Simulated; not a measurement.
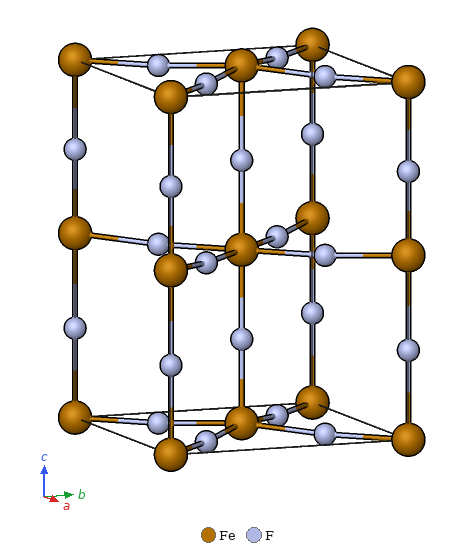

Crystal structure, ball-and-stick style, seen slightly off an axis. The lines enclose the conventional unit cell; boundary atoms appear with their images. Cell: a = 5.50 Å, b = 5.50 Å, c = 7.78 Å, α = 90.00°, β = 90.00°, γ = 90.00°.

Starting structure: a structure type filled with these elements by a generator (whether the compound takes this form wasn't checked). The cell was then strained or its atoms displaced on purpose. It went into a calculation with the program.

What structure is drawn here?

The material is FeF₃. It belongs to space group I4mm (No. 107) and has a body-centred tetragonal lattice. The cell has 16 atoms, namely 4 Fe, 12 F. The coordination shell of Fe holds six F in a distorted octahedral arrangement at about 1.8 to 2.1 Å. F is coordinated by two Fe in a nearly linear arrangement at about 1.8 to 2.1 Å. The bonds build a three-dimensional framework.

Method used: DFT PBE, scalar-relativistic, plane waves, PAW. It ran with a basis cut at 420 eV, k-points about 0.35 Å⁻¹ apart, Gaussian smearing of 0.05 eV, collinear spins.

Which atoms carry magnetic moments in this run, and how do they order?

The state reached is antiferromagnetic. Sizes: Fe 3.7 to 3.8 μB; net moment 0.0 μB in the run's cell of 8 atoms.

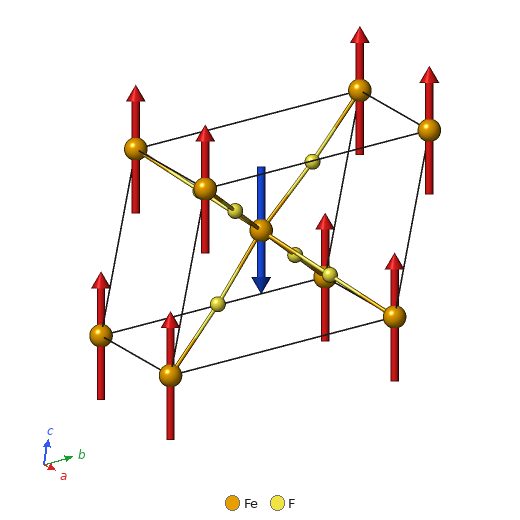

Site moments above 0.25 μB as arrows, small induced ones on non-metal atoms left out (red along the largest or up, blue against, purple across). The run's cell of 8 atoms is drawn in a reduced setting, so axes and origin can differ from the first picture.

Does it come out as a metal, or with a gap?

A semiconductor at this level, with a gap of 1.86 eV on the k-mesh.

Does this geometry sit at a stationary point of the energy?

No. The largest force is 1.89 eV/Å, on Fe. The pressure is 0.5 GPa. The stress isn't hydrostatic: its largest component is 1.8 GPa in size.

Cost: the PBE single point behind this (8 atoms in its input) needed 26 s of wall time on 2 threads of Arm Neoverse V2, with a peak memory of 0.6 GiB. Launch command: `dft run input.yaml --threads 2 --pin off --max-ram 2662MiB --backend cpu --events-out ev --progress --plain --runs-dir out`. The host was shared, so the time is rough. The program was a development build.
